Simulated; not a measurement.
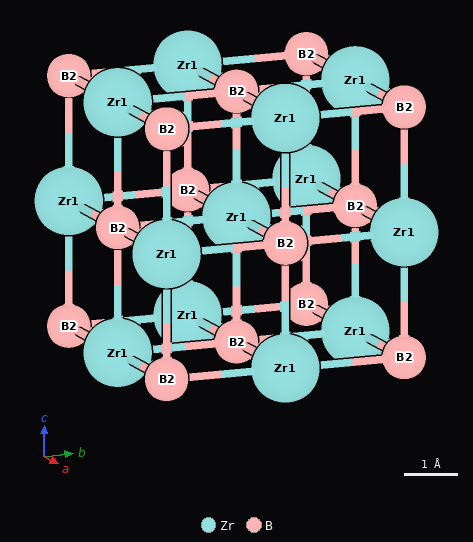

The structure as given in the input (ball-and-stick view of the cell 4 times as large as that of the calculation, set on its symmetry axes, seen slightly off an axis; atoms are numbered from 1 in the order of the input).

ZrB: phonon calculation (part 1 of 2)

The run: phonon calculation of ZrB (Fm-3m, 2 atoms in the cell). Method and program: DFT PBEsol, scalar-relativistic, plane waves, PAW, no spin polarisation.

It belongs to a series of runs on one base structure; here: electron-phonon coupling, resistivity and closed forms of Tc. Figures and captions count atoms from 1; the log counts them from 0 in places.

### What the program printed
```
Engine: dft, x86_64-unknown-linux-gnu
Pseudopotentials: kind: paw
Pseudopotential: Zr, paw, valence charge 12, recommended cutoff 420 eV (normal), Zr.paw
Pseudopotential: B, paw, valence charge 3, recommended cutoff 420 eV (normal), B.paw
Functional definition: PBEsol
  exchange = pbesol_x
  correlation = pbesol_c
Crystal: 16 atoms, lattice volume = 230.120 Å³
Basis set: ecut = 420 eV, 4573 PW (Γ), exchange–correlation on 96×96×96 points (8 copies of the dense FFT grid, shifted against one another)
Bands: 96, of which v1, the nominal top of the filled ones, is band 60 counted from 1 (59 counted from 0)
Symmetry: 384 space group operations
k-points: 16 of 216
Non-local potential: Zr, projectors of the file, l = 0: 3, l = 1: 2, l = 2: 2, l = 3: 2
Non-local potential: B, projectors of the file, l = 0: 2, l = 1: 2, l = 2: 1
PAW form: soft (Blöchl's): semilocal exchange-correlation on the pseudo side does not see the compensation charge
PAW frozen core: Zr, regenerated for the run's functional, and the local potential with it (the file was generated under x = pbe(κ = 0.804, μ = 0.2195149727645171), c = pbe(β = 0.06672455060314922))
PAW frozen core: B, regenerated for the run's functional, and the local potential with it (the file was generated under x = pbe(κ = 0.804, μ = 0.2195149727645171), c = pbe(β = 0.06672455060314922))
PAW one-centre angular grid: Zr, 590 points (default); XC on 64 Gauss nodes
PAW one-centre angular grid: B, 110 points (default); XC on 64 Gauss nodes
Initial density: handed on by an earlier stage of this run
Initial wavefunctions: those handed on with the density
Functional: x = pbesol(κ = 0.804, μ = 0.12345679012345678), c = pbesol(β = 0.046)
SCF iter   1: F=—  HF=-34256.879869 eV  |F-HF|=—  |Δ(HF+E_count)|=         —  Δρ=7.94e-8  dr2=1.53e-11  ethr=1.00e-12  ⟨swp⟩=3.0  Hψ=3625  notcnv=0
preconditioner: auto → Kerker (q_TF=auto, 2.448 Å⁻¹)  [metal: Δε(μ)=0.090 eV  Ē_g=7.202 eV  σ=0.200 eV  W_gap=0.36  n_scr=58 (ndim 8)  ℏωp=18.3 eV  f_vac=0.000  D(μ)=7.06/eV (n_scr^D=58)]
SCF iter   2: F=-34256.879869 eV  HF=-34256.879869 eV  |F-HF|=2.18e-11  |Δ(HF+E_count)|=  1.46e-11  S|Δr|=    0.00e0  Δρ=4.46e-8  dr2=5.24e-12  ethr=1.00e-12  ⟨swp⟩=3.0  Hψ=3051  notcnv=0
SCF 1 converged in 2 iterations: F = -34256.879869 eV  dr2 = 5.24e-12
  greatest PAW one-centre occupation: 0.996 electrons in one spin orbital (limit 2), on the Zr atom at site 14 (counted from 0), in its partial waves of l = 0
phonons: the bands overlap, so this run is a metal and interpolates without the dipole-dipole term. If the crystal is really an insulator or semiconductor, its LO-TO splitting is missing
Symmetry: 8 space group operations
k-points: 30 of 216 (time reversal used)
iter 1 solved again at ethr=4.56e-8 eV; its pass at ethr=3.10e-3 eV (dr2=5.47e-5 eV) is discarded
SCF iter   1: F=—  HF=-34256.880103 eV  |F-HF|=—  |Δ(HF+E_count)|=         —  Δρ=8.99e-5  dr2=5.44e-5  ethr=4.56e-8  ⟨swp⟩=2.0  Hψ=8655  notcnv=0  defer=33
preconditioner: auto → Kerker (q_TF=auto, 2.448 Å⁻¹)  [metal: Δε(μ)=0.088 eV  Ē_g=7.202 eV  σ=0.200 eV  W_gap=0.35  n_scr=58 (ndim 8)  ℏωp=18.3 eV  f_vac=0.000  D(μ)=7.06/eV (n_scr^D=58)]
SCF iter   2: F=—  HF=-34256.880095 eV  |F-HF|=—  |Δ(HF+E_count)|=   8.33e-6  S|Δr|=    0.00e0  Δρ=5.30e-5  dr2=2.00e-5  ethr=4.54e-8  ⟨swp⟩=1.2  Hψ=2067  notcnv=0  defer=33
SCF iter   3: F=—  HF=-34256.880097 eV  |F-HF|=—  |Δ(HF+E_count)|=   2.50e-6  S|Δr|=    0.00e0  Δρ=6.59e-6  dr2=8.21e-8  ethr=1.67e-8  ⟨swp⟩=2.0  Hψ=2813  notcnv=0  defer=33
SCF iter   4: F=—  HF=-34256.879844 eV  |F-HF|=—  |Δ(HF+E_count)|=   2.54e-4  S|Δr|=    0.00e0  Δρ=7.78e-7  dr2=1.87e-9  ethr=6.84e-11  ⟨swp⟩=2.0  Hψ=3068  notcnv=0  defer=33
SCF iter   5: F=—  HF=-34256.879844 eV  |F-HF|=—  |Δ(HF+E_count)|=  1.75e-10  S|Δr|=    0.00e0  Δρ=1.77e-7  dr2=1.04e-10  ethr=1.56e-12  ⟨swp⟩=2.1  Hψ=2851  notcnv=0  defer=33
SCF iter   6: F=-34256.879844 eV  HF=-34256.879844 eV  |F-HF|=7.28e-12  |Δ(HF+E_count)|=  2.91e-11  S|Δr|=    0.00e0  Δρ=3.66e-8  dr2=4.65e-12  ethr=1.00e-12  ⟨swp⟩=5.0  Hψ=9436  notcnv=0
SCF 2 converged in 6 iterations: F = -34256.879844 eV  dr2 = 4.65e-12
  greatest PAW one-centre occupation: 0.996 electrons in one spin orbital (limit 2), on the Zr atom at site 8 (counted from 0), in its partial waves of l = 0
iter 1 solved again at ethr=2.45e-7 eV; its pass at ethr=3.10e-3 eV (dr2=2.94e-4 eV) is discarded
SCF iter   1: F=—  HF=-34256.880106 eV  |F-HF|=—  |Δ(HF+E_count)|=         —  Δρ=1.86e-4  dr2=2.97e-4  ethr=2.45e-7  ⟨swp⟩=2.3  Hψ=9669  notcnv=0  defer=33
preconditioner: auto → Kerker (q_TF=auto, 2.448 Å⁻¹)  [metal: Δε(μ)=0.087 eV  Ē_g=7.202 eV  σ=0.200 eV  W_gap=0.35  n_scr=58 (ndim 8)  ℏωp=18.3 eV  f_vac=0.000  D(μ)=7.06/eV (n_scr^D=58)]
SCF iter   2: F=—  HF=-34256.880085 eV  |F-HF|=—  |Δ(HF+E_count)|=   2.12e-5  S|Δr|=    0.00e0  Δρ=9.50e-5  dr2=7.66e-5  ethr=2.45e-7  ⟨swp⟩=1.0  Hψ=2062  notcnv=0  defer=33
SCF iter   3: F=—  HF=-34256.880075 eV  |F-HF|=—  |Δ(HF+E_count)|=   9.24e-6  S|Δr|=    0.00e0  Δρ=1.17e-5  dr2=7.15e-7  ethr=6.38e-8  ⟨swp⟩=1.9  Hψ=2417  notcnv=0  defer=33
SCF iter   4: F=—  HF=-34256.879827 eV  |F-HF|=—  |Δ(HF+E_count)|=   2.48e-4  S|Δr|=    0.00e0  Δρ=2.94e-6  dr2=5.14e-8  ethr=5.96e-10  ⟨swp⟩=2.0  Hψ=2786  notcnv=0  defer=33
SCF iter   5: F=—  HF=-34256.879827 eV  |F-HF|=—  |Δ(HF+E_count)|=   8.15e-9  S|Δr|=    0.00e0  Δρ=6.14e-7  dr2=1.74e-9  ethr=4.28e-11  ⟨swp⟩=2.1  Hψ=2598  notcnv=0  defer=33
SCF iter   6: F=—  HF=-34256.879827 eV  |F-HF|=—  |Δ(HF+E_count)|=  4.37e-10  S|Δr|=    0.00e0  Δρ=1.38e-7  dr2=5.12e-11  ethr=1.45e-12  ⟨swp⟩=2.1  Hψ=2793  notcnv=0  defer=33
SCF iter   7: F=-34256.879827 eV  HF=-34256.879827 eV  |F-HF|=0.00e0  |Δ(HF+E_count)|=  7.28e-12  S|Δr|=    0.00e0  Δρ=2.44e-8  dr2=2.71e-12  ethr=1.00e-12  ⟨swp⟩=5.0  Hψ=9092  notcnv=0
SCF 3 converged in 7 iterations: F = -34256.879827 eV  dr2 = 2.71e-12
  greatest PAW one-centre occupation: 0.996 electrons in one spin orbital (limit 2), on the Zr atom at site 0 (counted from 0), in its partial waves of l = 0
Crystal: 2 atoms, lattice volume = 28.765 Å³
Basis set: ecut = 420 eV, 537 PW (Γ), exchange–correlation on 48×48×48 points (8 copies of the dense FFT grid, shifted against one another)
Bands: 12, of which v1, the nominal top of the filled ones, is band 8 counted from 1 (7 counted from 0)
Symmetry: 48 space group operations
k-points: 72 of 1728
Initial density: superposition of atomic densities (neutral atoms: chi_scale 0, normalization atom), corrected by the library's trained network
Initial wavefunctions: pseudopotential atomic-orbital guess
SCF iter   1: F=—  HF=-4282.112542 eV  |F-HF|=—  |Δ(HF+E_count)|=         —  Δρ=4.44e-3  dr2=6.57e-3  ethr=1.77e-3  ⟨swp⟩=4.9  Hψ=4252  notcnv=0
preconditioner: auto → none  [metal: Δε(μ)=0.087 eV  Ē_g=7.243 eV  σ=0.200 eV  W_gap=0.35  n_scr=8 (ndim 8)  ℏωp=18.3 eV  f_vac=0.000  D(μ)=0.88/eV (n_scr^D=8)  sad-step TF]
SCF iter   2: F=—  HF=-4282.110730 eV  |F-HF|=—  |Δ(HF+E_count)|=   1.81e-3  S|Δr|=    0.00e0  Δρ=2.52e-3  dr2=2.08e-3  ethr=4.38e-5  ⟨swp⟩=1.0  Hψ=1451  notcnv=0
SCF iter   3: F=—  HF=-4282.110007 eV  |F-HF|=—  |Δ(HF+E_count)|=   7.22e-4  S|Δr|=    0.00e0  Δρ=4.56e-4  dr2=9.61e-5  ethr=1.38e-5  ⟨swp⟩=2.5  Hψ=1208  notcnv=0
SCF iter   4: F=—  HF=-4282.109988 eV  |F-HF|=—  |Δ(HF+E_count)|=   1.92e-5  S|Δr|=    0.00e0  Δρ=1.80e-4  dr2=1.33e-5  ethr=6.41e-7  ⟨swp⟩=2.0  Hψ=1087  notcnv=0
SCF iter   5: F=—  HF=-4282.109984 eV  |F-HF|=—  |Δ(HF+E_count)|=   4.11e-6  S|Δr|=    0.00e0  Δρ=3.03e-5  dr2=1.90e-7  ethr=8.88e-8  ⟨swp⟩=2.4  Hψ=1211  notcnv=0
SCF iter   6: F=—  HF=-4282.109984 eV  |F-HF|=—  |Δ(HF+E_count)|=   3.36e-7  S|Δr|=    0.00e0  Δρ=5.49e-6  dr2=5.71e-9  ethr=1.26e-9  ⟨swp⟩=2.1  Hψ=1230  notcnv=0
SCF iter   7: F=—  HF=-4282.109984 eV  |F-HF|=—  |Δ(HF+E_count)|=   1.70e-9  S|Δr|=    0.00e0  Δρ=5.43e-7  dr2=9.17e-11  ethr=3.81e-11  ⟨swp⟩=2.1  Hψ=1356  notcnv=0
SCF iter   8: F=-4282.109984 eV  HF=-4282.109984 eV  |F-HF|=1.82e-12  |Δ(HF+E_count)|=  2.00e-11  S|Δr|=    0.00e0  Δρ=9.81e-8  dr2=1.92e-12  ethr=1.00e-12  ⟨swp⟩=2.0  Hψ=1644  notcnv=0
SCF 4 converged in 8 iterations: F = -4282.109984 eV  dr2 = 1.92e-12
NSCF: frozen V_eff on 413 k-points
SCF converged after 2 iterations
Stability not checked: this state was not tested for a lower state beside it, because cold or Methfessel-Paxton smearing, or corrected tetrahedra, fill the levels in a way that the test cannot read (fill_not_monotonic; see scf.lower_state_search)
Free energy (F): -34256.879869 eV
Harris-Foulkes:  -34256.879869 eV  (|F-HF|=2.18e-11)
Internal energy: -34256.904406 eV  (E = F + TS)
E sigma→0 (E₀):  -34256.886003 eV
Entropy (-TS):   0.024537 eV (1.534 meV/atom)
Fermi energy:    12.404120 eV
Step filling:    the computed levels leave a gap of 0.0038 eV = 0.0 smearing widths at the electron count; against every level under it full and every level over it empty, smearing changes F+E_penalty+E_count by +3.523 meV and its σ→0 estimate by -2.611 meV
--- Per-component energies (eV) ---
  E_band       = -620.964668
  E_kinetic    = 3037.286530
  E_local      = -5022.041236  (includes V_loc(G=0)·N_el)
  E_nonlocal   = 747.263752
  E_hartree    = 1558.647916
  E_xc         = -1540.680190
  E_vxc        = -1829.073879  (∫ρ·V_xc dr)
  E_paw        = -23802.467099  (= ΣΔE_a)
  E_vpaw       = -671.695838  (= ΣTr[D̂ρ^β])
  E_aug_tail   = 0.000173  (compensation charges beyond the density's cutoff)
  E_ewald      = -9236.357703
  E_core_change = 1.443451  (= ΣΔE_core)
  E_smearing   = 0.024537  (= −TS)
  E_closure    = -0.000000  (closes the sum)
  Σ components = -34256.879869   (vs F -34256.879869, Δ=0.00e0)
--- Forces (eV/Å), atoms counted from 1 ---
  atom   1  Zr     0.00000000    -0.00000000     0.00000000
  atom   2  B      0.00000000    -0.00000000     0.00000000
  atom   3  Zr     0.00000000     0.00000000    -0.00000000
  atom   4  B      0.00000000    -0.00000000     0.00000000
  atom   5  Zr     0.00000000    -0.00000000     0.00000000
  atom   6  B      0.00000000     0.00000000    -0.00000000
  atom   7  Zr     0.00000000    -0.00000000     0.00000000
  atom   8  B      0.00000000    -0.00000000    -0.00000000
  atom   9  Zr    -0.00000000    -0.00000000    -0.00000000
  atom  10  B      0.00000000    -0.00000000     0.00000000
  atom  11  Zr    -0.00000000    -0.00000000    -0.00000000
  atom  12  B      0.00000000    -0.00000000     0.00000000
  atom  13  Zr    -0.00000000    -0.00000000    -0.00000000
  atom  14  B      0.00000000    -0.00000000    -0.00000000
  atom  15  Zr     0.00000000    -0.00000000    -0.00000000
  atom  16  B      0.00000000    -0.00000000    -0.00000000
  max |Σ_I F_I| component: 6.88e-28 eV/Å
--- Band table (eV; the first three rows and the last of 16) ---
  k-point 0: bands = ["-34.8459", "-34.7798", "-34.7798", "-34.7798", "-34.7798", "-34.7577", "-34.7577", "-34.7577", "-13.2927", "-13.2927", "-13.2927", "-13.2927", "-13.2333", "-13.2333", "-13.2333", "-12.9035", "-12.9035", "-12.9035", "-12.9035", "-12.9035", "-12.9035", "-12.7557", "-12.7557", "-12.7557", "-12.7557", "-12.7557", "-12.7557", "-12.7557", "-12.7557", "-12.6931", "-12.6931", "-12.6931", "4.3301", "6.2843", "6.2843", "6.2843", "8.3565", "8.3565", "8.3565", "8.3565", "8.5252", "8.5252", "8.5252", "8.5252", "11.2183", "11.2183", "11.2183", "11.2183", "11.2183", "11.2183", "11.2183", "11.2183", "11.5496", "11.5496", "11.5496", "11.6869", "11.6869", "11.6869", "14.1503", "14.1503", "14.1503", "14.5439", "14.5439", "14.5439", "14.5439", "14.5439", "14.5439", "15.6276", "15.6276", "15.9263", "15.9263", "15.9263", "17.1048", "17.1048", "17.1048", "17.3526", "17.3526", "17.3526", "17.3526", "17.3526", "17.3526", "17.3526", "17.3526", "18.3036", "18.3036", "18.3036", "18.3036", "18.3036", "18.3036", "18.6723", "18.6723", "18.6723", "18.6723", "19.9965", "19.9965", "19.9965"]
```

The PBEsol phonon run behind this needed 28 s on 8 threads of Intel Xeon 6975P-C (Granite Rapids), with a peak memory of 1.8 GiB. Launch command: `dft run input.yaml --threads 8 --pin off --max-ram 15360MiB --backend cpu --events-out ev --progress --plain --runs-dir out`. The host was shared with other jobs. The program was a development build.
